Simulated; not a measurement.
## Run report: NiSe2, single-point calculation (part 2 of 2)

The same run, continued: NiSe2 (3 atoms in the cell); DFT PBE+U, scalar-relativistic, plane waves, PAW, Ueff = 7 eV on Ni atom 1 d, spin-polarised; cutoff 420 eV, 6×6×6 k-mesh, Gaussian smearing of 0.05 eV, collinear spins. The structure was built on a prototype by a generator; it need not be a known phase. It belongs to a series of runs on one base structure; here: natural orbitals of the symmetric run, filled by rank.

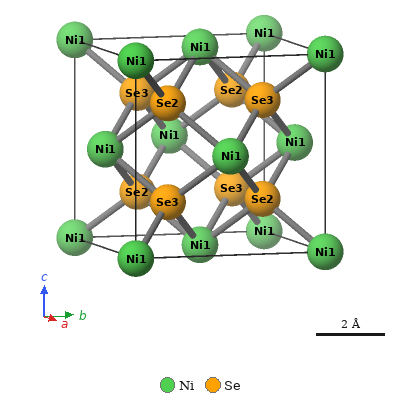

Figure 1. The input geometry (ball-and-stick view of the cell 4 times as large as that of the calculation, set on its symmetry axes, seen slightly off an axis; atoms are numbered from 1 in the order of the input). An atom can appear more than once, as a periodic image.

**Output, continued**
```
--- Per-component energies (eV) ---
  E_band       = -1014.454301
  E_kinetic    = 520.469627
  E_local      = -8435.124295  (includes V_loc(G=0)·N_el)
  E_nonlocal   = -547.616978
  E_hartree    = 3925.913455
  E_xc         = -293.692411
  E_vxc        = -306.357829  (∫ρ·V_xc dr)
  E_hubbard    = -0.358741  (on-site DFT+U / exact-exchange correction)
  E_vhub       = -0.717458  (the Hubbard potential's part of the band-sum identity)
  E_paw        = -5457.475298  (= ΣΔE_a)
  E_vpaw       = -96.939191  (= ΣTr[D̂ρ^β])
  E_aug_tail   = -0.000703  (compensation charges beyond the density's cutoff)
  E_ewald      = -6489.962445
  E_smearing   = -0.002151  (= −TS)
  E_closure    = 0.000000  (closes the sum)
  Σ components = -16777.849941   (vs F -16777.849941, Δ=0.00e0)
DFT+U double counting: amf (around mean field; hamiltonian.hubbard.double_counting)
--- Specified on-site occupations, and those of the state reported ---
  electrons in the specified blocks: 5.9000 specified, 8.7456 found
  site 0 (l=d) ↓: largest change of an orbital's occupation 0.9548; electrons 1.0500 specified, 4.0101 found; spectral distance 1.4986
  site 0 (l=d) ↑: largest change of an orbital's occupation 0.0431; electrons 4.8500 specified, 4.7355 found; spectral distance 0.0753
--- Forces (eV/Å), atoms counted from 1 ---
  atom   1  Ni    -0.00000000     0.00000000     0.00000000
  atom   2  Se     0.00000000     0.00000000     0.00000000
  atom   3  Se    -0.00000000     0.00000000     0.00000000
  max |Σ_I F_I| component: 6.94e-18 eV/Å
--- Stress (GPa, compression-positive) ---
       10.079582       0.000000       0.000000
        0.000000      10.079582       0.000000
        0.000000       0.000000      10.080279
  P = ⅓ Tr σ = 10.0798 GPa (100.798 kbar)
--- Band table (eV; the first three rows and the last of 60) ---
  k-point 0 ↑: bands = ["-90.9618", "-51.3612", "-51.3612", "-51.3612", "-35.2592", "-35.2592", "-35.2517", "-35.2517", "-35.2517", "-35.2441", "-35.2441", "-35.2441", "-35.2353", "-35.2353", "-3.0782", "2.3422", "7.7469", "7.7469", "7.7469", "10.4193", "10.4193", "12.6779", "12.6779", "12.6780", "13.0138", "13.0138", "13.0138", "16.7680", "16.7680", "16.7680", "17.7164", "20.5369", "20.5369"]
  k-point 1 ↑: bands = ["-90.9618", "-51.3613", "-51.3612", "-51.3612", "-35.2576", "-35.2576", "-35.2513", "-35.2512", "-35.2512", "-35.2446", "-35.2446", "-35.2446", "-35.2369", "-35.2369", "-2.8048", "1.7703", "7.8844", "7.8845", "8.3218", "10.2845", "10.2845", "11.1540", "12.0140", "12.0140", "12.8620", "13.0626", "13.0626", "17.1464", "17.5097", "17.5097", "19.3799", "21.5866", "21.5866"]
  k-point 2 ↑: bands = ["-90.9618", "-51.3614", "-51.3613", "-51.3612", "-35.2532", "-35.2532", "-35.2500", "-35.2498", "-35.2498", "-35.2460", "-35.2460", "-35.2459", "-35.2413", "-35.2413", "-2.0215", "0.5296", "8.2485", "8.2486", "9.1797", "9.8691", "10.0190", "10.0190", "11.0122", "11.0122", "11.9599", "12.9800", "12.9800", "18.2609", "19.3766", "19.3766", "21.8489", "24.0814", "24.0814"]
  k-point 29 ↓: bands = ["-90.0287", "-50.4533", "-50.4531", "-50.4531", "-35.2512", "-35.2460", "-35.2434", "-35.2415", "-35.2415", "-35.2413", "-35.2413", "-35.2374", "-35.2362", "-35.2281", "-1.1142", "0.5234", "5.2068", "7.4283", "7.4283", "9.9556", "10.0509", "11.3963", "11.3963", "12.8007", "15.0547", "15.6953", "15.7463", "15.7463", "21.3368", "21.7651", "23.8011", "23.8011", "23.8967"]
Occupation matrices written to [file]
--- Löwdin populations: 3 sites ---
  site symbol       q [e]    m [muB]
     0     Ni     17.3435     0.7127
     1     Se     16.1927     0.0718
     2     Se     16.1927     0.0718
  spilling = 0.005422 (of n_electrons = 50.000000)
--- Occupation matrices: 1 shell (run DFT+U table (all-electron-ortho-atomic); ε = 4.27e-3) ---
  Ni0 d_3D: site group Oh (m-3m)
  Ni0 d_3D up     Tr n = 4.7355  λ = 0.927 0.927 0.927 0.977 0.977  [3× xz 0.33 (T2g 1.00) T2g(1.00) | 2× z2 0.50 (Eg 1.00) Eg(1.00)]
  Ni0 d_3D dn     Tr n = 4.0101  λ = 0.687 0.687 0.687 0.975 0.975  [3× xz 0.33 (T2g 1.00) T2g(1.00) | 2× z2 0.50 (Eg 1.00) Eg(1.00)]
  specified occupation → Ni0 d_3D up: matrix, ‖Δ‖_F = 0.0753, Tr Δ = +0.1145, displaced = 0.0719, d_λ = 0.0753; orbital distance = 0.0000
  specified occupation → Ni0 d_3D dn: matrix, ‖Δ‖_F = 1.4986, Tr Δ = -2.9601, displaced = 1.4801, d_λ = 1.4986; orbital distance = 0.7071
  Tr n, λ and their labels are of the run-group-symmetrised matrices; stabiliser: 48 of 96 elements of G0×{1,Θ} (closed), max defect 8.2e-5 at τ = 9.1e-4
```

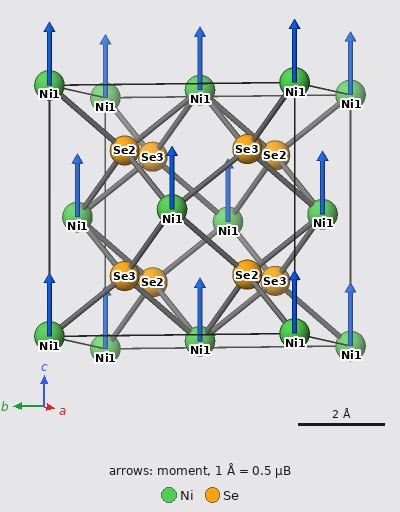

Figure 2. Magnetic moments of the sites as blue arrows (ball-and-stick view of the cell 4 times as large as that of the calculation, set on its symmetry axes, seen at an oblique angle; atoms are numbered from 1 in the order of the input); small moments hardly show. The run is collinear, so the axis drawn is arbitrary. Site moments: Ni1 (0.75 μB). They are counted near the atoms and needn't add up to the moment of the cell.

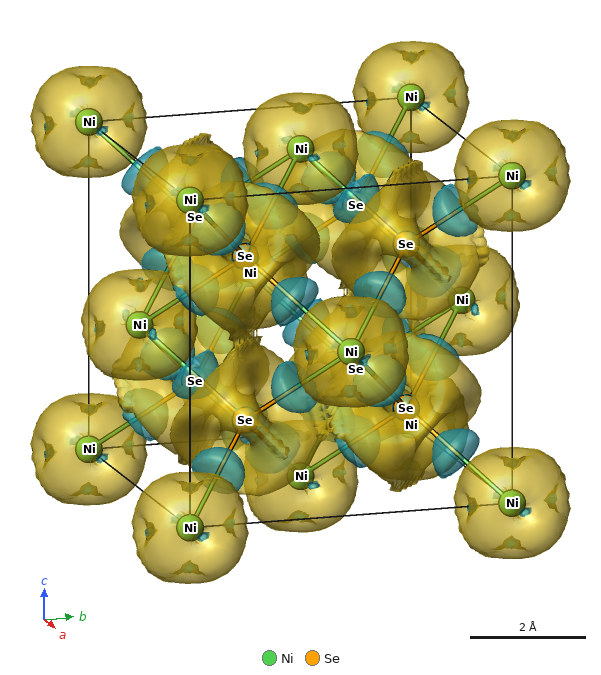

Figure 3. Isosurfaces of the magnetisation density (up minus down) at +0.006 (yellow) and −0.006 e/Å³ (cyan), seen slightly off an axis. Sticks mark near contacts. The outline is the cell set on symmetry axes. The cell of the calculation (3 atoms) carries 0.8 μB net. In a PAW calculation such maps are meaningful between the atoms, not at the nuclei.

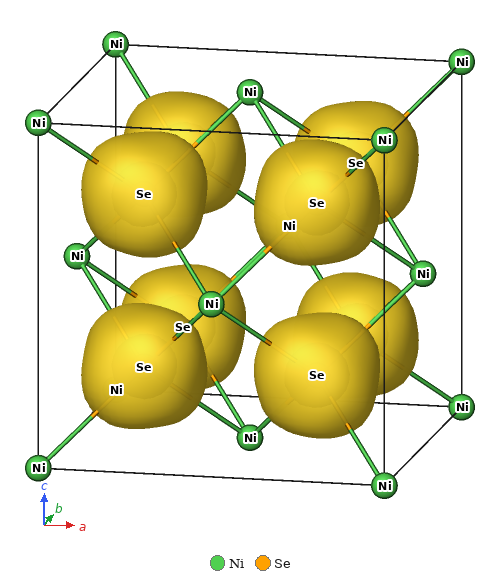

Figure 4. Isosurface of the ELF at 0.65 (yellow), seen slightly off an axis. Only the valence region is drawn (cores and ρ < 0.01 e/Å³ removed). Sticks mark near contacts. The outline is the cell set on symmetry axes. Values along some short contacts: Ni–Se (2.55 Å): the ELF is about 0.45 at the midpoint (a polar contact without a shared pair, in a metal).

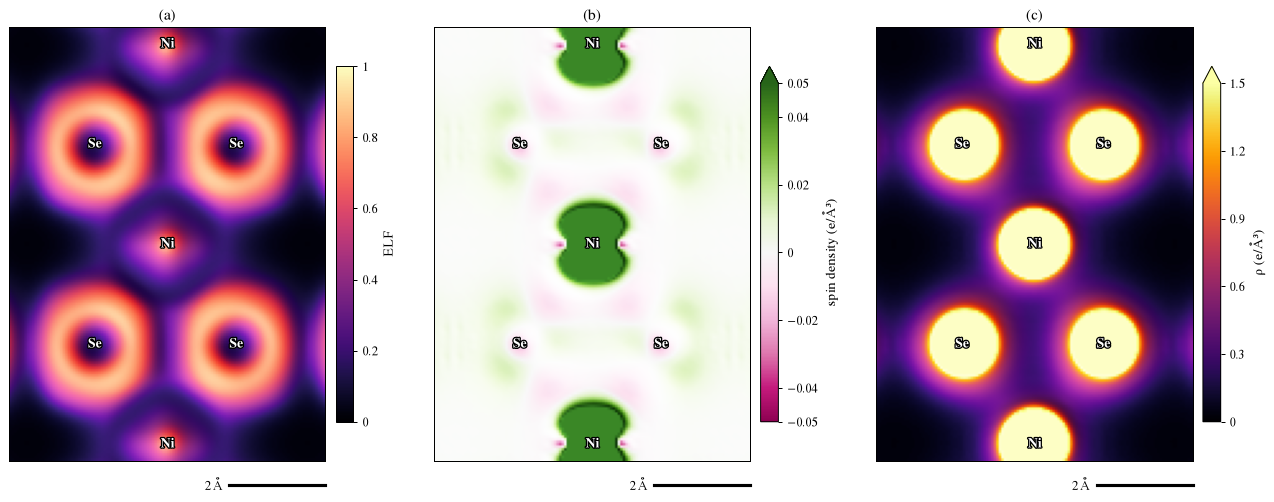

Figure 5. (a) ELF; (b) spin density; (c) valence charge density (pseudo) on the (110) plane of the conventional cell. The section cuts through Ni and Se sites. Ni–Se (2.55 Å): ρ at the midpoint is about 0.38 e/Å³; the ELF is about 0.45 at the midpoint; a polar contact without a shared pair, in a metal. Away from the nuclei the density in this plane falls to 0.02 e/Å³ at its lowest. The strong features right at Ni lie inside the PAW spheres (semicore, d or f shells) and say nothing about bonding. The cell of the calculation (3 atoms) carries 0.8 μB net.

The run was set up as follows.

**The input**
```yaml
crystal:
  lattice:
    - [0.0, 2.94801619, 2.94801619]
    - [2.94801619, 0.0, 2.94801619]
    - [2.94801619, 2.94801619, 0.0]
  atoms:
    - { symbol: Ni, position: [0.0, 0.0, 0.0], spin: 4.0 }
    - { symbol: Se, position: [0.25, 0.25, 0.25] }
    - { symbol: Se, position: [0.75, 0.75, 0.75] }
basis:
  ecutwfc: 420
  ecutrho_ratio: 4
kpoints:
  mp_grid: { grid: [6, 6, 6] }
hamiltonian:
  xc: pbe
  hubbard:
    sites:
      - { site: 0, l: d, u_eff: 7.0, starting_ns: [{ spin: up, occupation_matrix: s0up }, { spin: down, occupation_matrix: s0down }] }
    double_counting: amf
    occupation_matrices:
      s0up:
        matrix:
          - [0.97, 0.0, 0.0, 0.0, 0.0]
          - [0.0, 0.97, 0.0, 0.0, 0.0]
          - [0.0, 0.0, 0.97, 0.0, 0.0]
          - [0.0, 0.0, 0.0, 0.97, 0.0]
          - [0.0, 0.0, 0.0, 0.0, 0.97]
      s0down:
        matrix:
          - [0.02, 0.0, 0.0, 0.0, 0.0]
          - [0.0, 0.02, 0.0, 0.0, 0.0]
          - [0.0, 0.0, 0.02, 0.0, 0.0]
          - [0.0, 0.0, 0.0, 0.97, 0.0]
          - [0.0, 0.0, 0.0, 0.0, 0.02]
    ns_hold: { iters: 10 }
scf:
  occupations: { method: gaussian, width: 0.05 }
  lower_state_search: "off"
  max_iter: 150
output:
  forces: true
  stress: true
  eigenvalues: true
  populations: true
  hubbard: { sites: [{ site: 0, l: d }] }
  write_density: true
  write_potential: true
  elf: true
  volumetric_format: npy
magnetization:
  spin_polarized: true
```

Launched with:
```bash
dft run input.yaml --threads 2 --pin off --max-ram 3072MiB --backend cpu --events-out ev --progress --plain --runs-dir out
```

**Results in brief**

| quantity | value |
| --- | --- |
| outcome | converged |
| space group (tolerance 0.01 Å) | Fm-3m (225) |
| electrons treated | 50 |
| free energy | −16777.8499 eV |
| Fermi energy | 13.525 eV |
| gap on the k-point mesh | none (metallic) |
| net moment of the cell | 0.85 μB |
| integrated absolute moment | 0.95 μB |
| pressure | 10.08 GPa |
| largest force (length of the vector) | under 0.001 eV/Å |
| hardware | 2 threads of Arm Neoverse V1, 16 GiB of memory available, shared host |
| wall time | 11 s (CPU time 21 s) |
| peak memory | 0.43 GiB |

**Notes**

The electronic state found may not be the lowest one. The program warns: a screening estimate came out negative during mixing; the typed occupations were not kept; the occupation matrices lower the symmetry. The cell is under a pressure of 10.1 GPa at this level, so it is not at its volume of zero pressure.
